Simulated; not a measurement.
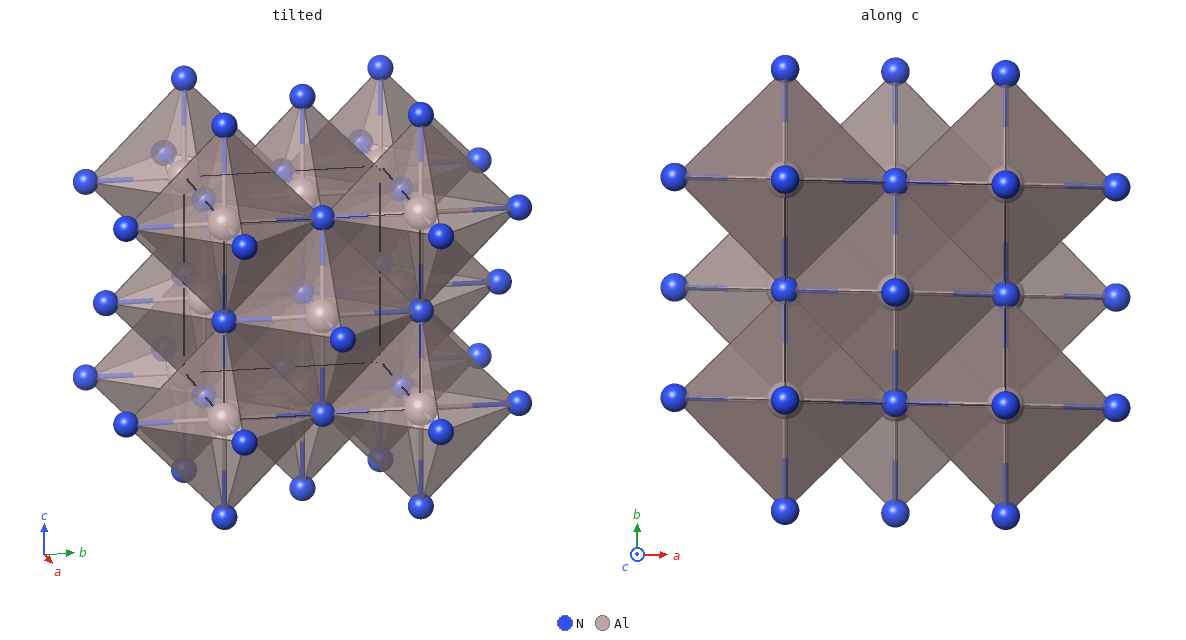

The structure above is drawn in polyhedral style and viewed slightly off an axis and along the c axis. Thin lines show the drawn cell (a repeat of the simulation cell), with boundary atoms drawn in all their periodic places. Some neighbours outside the box are added.

AlN, a = 4.038 Å, b = 4.038 Å, c = 4.038 Å, α = 90.00°, β = 90.00°, γ = 91.31°. Strictly the space group is Immm (No. 71, within 0.01 Å). It is a distorted form of a face-centred cubic structure, space group Fm-3m (No. 225) within 0.25 Å: rock salt (NaCl type). The cell started as a structure type filled with these elements by a generator (whether the compound takes this form wasn't checked). The cell was then strained or its atoms displaced on purpose. A calculation with the program used it as input.

This one geometry was computed with an electronic-structure code (DFT, plane waves, PAW) at three levels of theory: HSE06, r2SCAN and PBE. It was relaxed with r2SCAN and then strained.

Question: Which level gives the highest pressure at this volume, and what does that say about its equilibrium volume?

Answer: Highest: PBE (6.5 GPa), which points to the largest equilibrium volume. Lowest, with the smallest volume: HSE06 (-1.5 GPa). Levels within 0.5 GPa of each other can't be told apart.

Question: How does the band gap change with the level of theory?

Answer: PBE: a gap of 4.33 eV, indirect; r2SCAN: a gap of 5.14 eV, indirect; HSE06: a gap of 5.70 eV, indirect.

Question: Collect the results in a table.

Answer:
| level | cutoff (eV) | k-mesh of the run's cell | gap (eV) | pressure (GPa) |
| --- | --- | --- | --- | --- |
| HSE06 | 420 | 8×8×8 | 5.70 | -1.5 |
| r2SCAN | 500 | 10×10×10 | 5.14 | 0.1 |
| PBE | 420 | 10×10×10 | 4.33 | 6.5 |

Gaps are taken on the k-mesh, the band path or extra points of each run.

Wall-clock times with 2 atoms in the input: PBE single point, 0.73 s; r2SCAN single point, 1.7 s; HSE06 single point, 15 s. They ran on 4 threads (processor not recorded). This isn't a like-for-like benchmark. The program was a development build.
